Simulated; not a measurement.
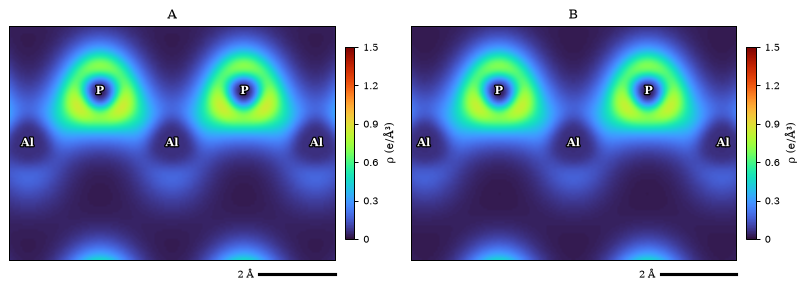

AlP. The valence pseudo-density of two cells that differ in size and shape, on the (011̄) plane of each (indices in the axes of the calculation cell), at one length scale and on one colour scale: B has 21.4 Å³ an atom and A 19.9.

These are results of DFT, r2SCAN, plane waves, PAW, not measurements.

The density is the valence pseudo-density of a PAW calculation; it isn't the true density close to the nuclei.

What changes from the larger cell to the smaller?

From the larger cell to the smaller, the shortest Al–P contact goes from 2.40 to 2.35 Å, and the density at its midpoint from 0.5 to 0.54 e/Å³; the pressure goes from −3.3 to 2.9 GPa; the Kohn–Sham gap goes from 1.9 eV to 1.7 eV.

Cost: of two timed runs behind this (r2SCAN single point; inputs of 2 atoms), the shorter took 2.2 s of wall time and the longer 2.5 s, on 2 threads of AMD EPYC 7R13 (Zen 3). The hosts were shared with other jobs. The program was a development build.
